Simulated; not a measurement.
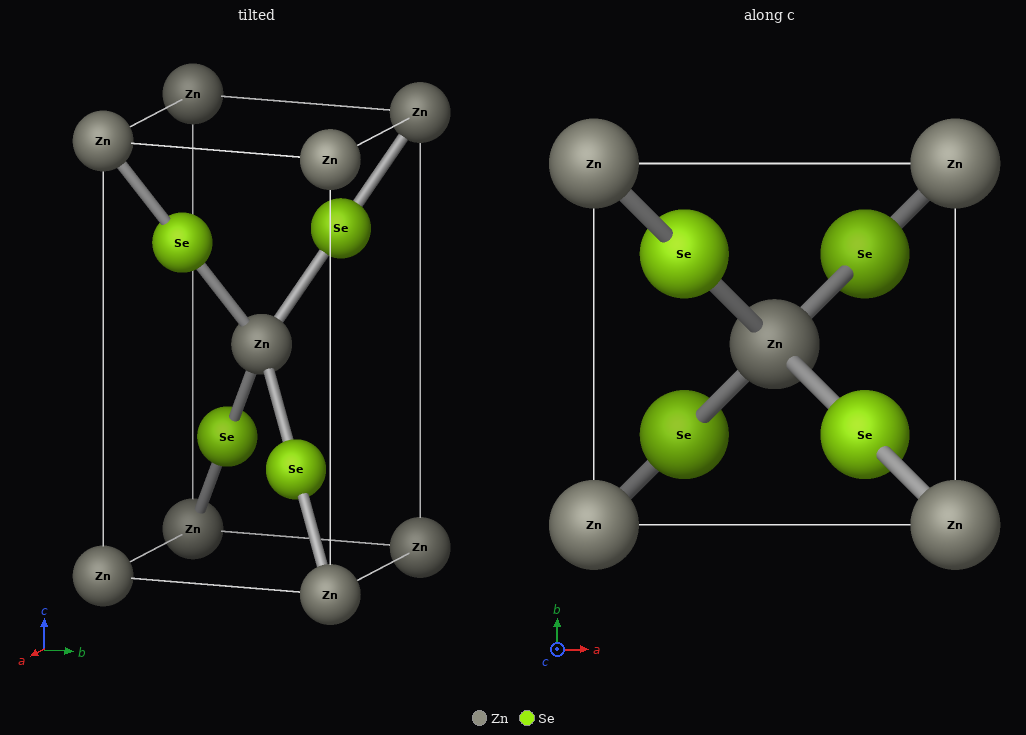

We look at a ball-and-stick model of the crystal slightly off an axis and along the c axis. One conventional unit cell is framed, with atoms on its boundary repeated. Cell: a = 4.31 Å, b = 4.31 Å, c = 7.85 Å, α = 90.00°, β = 90.00°, γ = 90.00°.

The cell started as a random cell made by a generator, so it need not be a real form of the compound. Earlier steps of the study, as a rule a relaxation of our own, may have changed the cell and positions, so they can lie some per cent off the listed ones. It was run through an electronic-structure code as a DFT input.

Question: Describe the arrangement of the atoms.

Answer: The structure is one of ZnSe2. The lattice is primitive tetragonal and the space group P4_2/nnm (No. 134). With Z = 2, the cell contains 2 Zn, 4 Se. Zn is coordinated by four Se at about 2.5 Å. Se sits among two Zn in a linear arrangement at about 2.5 Å. The bonds build a three-dimensional framework.

Run with DFT PBE, scalar-relativistic, plane waves, PAW and these settings: a kinetic-energy cutoff of 420 eV, a 10×10×6 mesh of k-points, Gaussian smearing of 0.1 eV, no spin polarisation.

Question: Is the electronic structure metallic or gapped?

Answer: No gap: in this calculation bands cross the Fermi level.

Question: List the Bader charges.

Answer: Zn +0.74 e; Se -0.37 e.

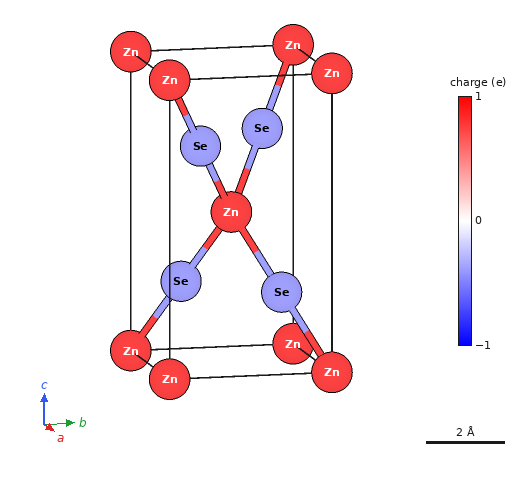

The atoms coloured by those charges. The run's cell of 6 atoms is drawn.

Question: Does this geometry sit at a stationary point of the energy?

Answer: Yes. All forces vanish to within 0.01 eV/Å. The pressure is 0.0 GPa, close to zero.

Timing: the PBE single point behind this (6 atoms in its input) needed 5.3 min (wall time) on one thread of Arm Neoverse N1, with a peak memory of 0.96 GiB. The command was `dft run input.yaml --threads 1 --pin off --max-ram 2560MiB --backend cpu --events-out ev --progress --plain --runs-dir out`. The host was shared, and the program was a development build.
